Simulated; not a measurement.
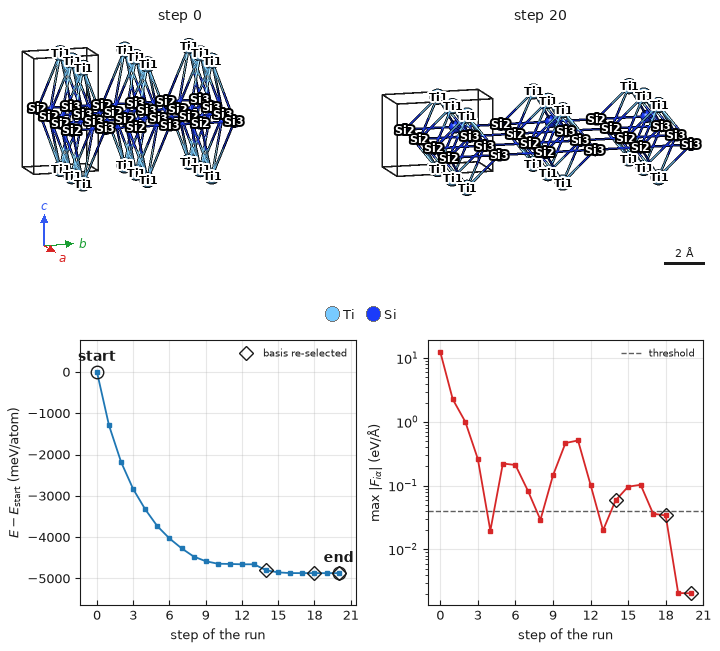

First and last geometry of a relaxation of solid TiSi₂ (a generated structure, set up in Pmmm) (coarse preliminary run), with the history of the run. The picture is a ball-and-stick view of the cell of the calculation, repeated 3 × 3 × 1 with one cell outlined, seen slightly off an axis.

All numbers below come from DFT PBE, scalar-relativistic, plane waves, PAW. (plane-wave cutoff 420 eV; k-point mesh 8 × 6 × 4; occupations gaussian; smearing width 0.1 eV; no spin polarisation; cell and atoms relaxed; force threshold 0.04 eV/Å; at most 70 steps)

**What do the curves and the structures tell?**

It converged. The largest moves relative to the cell, 0.005 Å, are those of Si2 and Si3. Si3 goes along +b. Ti stays in place. The drawn cell changes as follows: a 2.079 → 2.669 Å (+28.4 %), b 3.432 → 5.108 Å (+48.8 %), c 6.026 → 3.769 Å (−37.5 %); the volume changes by +19.5 %. Some distances before and after: Si2–Si3 2.748 → 3.785 Å, Si2–Si3 (another image) 2.646 → 3.605 Å, Si2–Si3 (another image) 1.796 → 2.684 Å, Si2–Si3 (another image) 1.636 → 2.424 Å. The space group stays Pmmm (No. 47). The energy falls by 4871 meV per atom in 17 accepted moves (20 points after the start). The largest force component goes from 13 to 0.002 eV/Å. The pressure goes from 114.71 to −0.01 GPa. At 3 points the geometry stayed and the basis and grid were re-selected for the new cell (energy shift of 145 meV per atom at most each time). Cost: 57 s on 1 thread of Arm Neoverse V1, on a shared host, peak memory 0.34 GiB.

Limits of the set-up: the k-point mesh may be coarse for a cell with partly filled bands.
